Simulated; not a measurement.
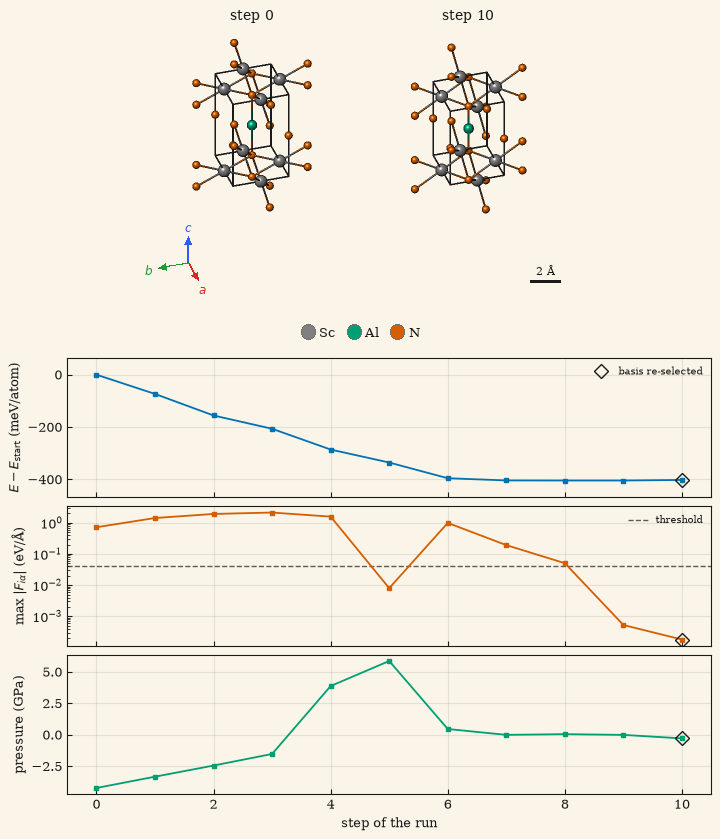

First and last geometry of a relaxation of crystalline Sc₂AlN₃ (a generated structure, set up in P4/mmm) (coarse preliminary run), with the history of the run. The picture is a ball-and-stick view of the cell of the calculation, seen from a free direction.

The calculation used DFT PBE, scalar-relativistic, plane waves, PAW. (plane-wave cutoff 420 eV; k-point mesh 4 × 4 × 4; occupations gaussian; smearing width 0.1 eV; no spin polarisation; cell and atoms relaxed; force threshold 0.04 eV/Å; at most 70 steps)

What do the curves and the structures tell?

Answer. It converged. The energy falls by 402 meV per atom in 9 accepted moves (10 points after the start). The largest force component goes from 0.72 to 0.00018 eV/Å. The pressure goes from −4.23 to −0.29 GPa. The SCF was repeated once at an unchanged geometry on a basis and grid sized afresh for the cell, which shifted the energy by 2.1 meV per atom at most. The largest moves relative to the cell, 0.39 Å, are those of N atoms. Al and Sc stay in place. The drawn cell changes as follows: a = b 3.939 → 3.806 Å (−3.4 %), c 6.590 → 5.926 Å (−10.1 %); the volume changes by −16.1 %. Near-neighbour distances that change, for instance: Al–N 2.424 → 1.789 Å, N–N 1.741 → 2.348 Å, Sc–Sc 2.785 → 2.691 Å, N–Sc 2.153 → 2.236 Å. Bond angles that change, for instance: N–Sc–N 132.3° → 116.7°, Sc–N–Sc 132.3° → 116.7°, Sc–N–Sc 80.6° → 74.0°. The space group stays P4/mmm (No. 123). The run took 36 s on 1 thread of Arm Neoverse V2, on a shared host, peak memory 0.37 GiB.

Limits of the set-up: the k-point mesh may be coarse for a cell with partly filled bands.
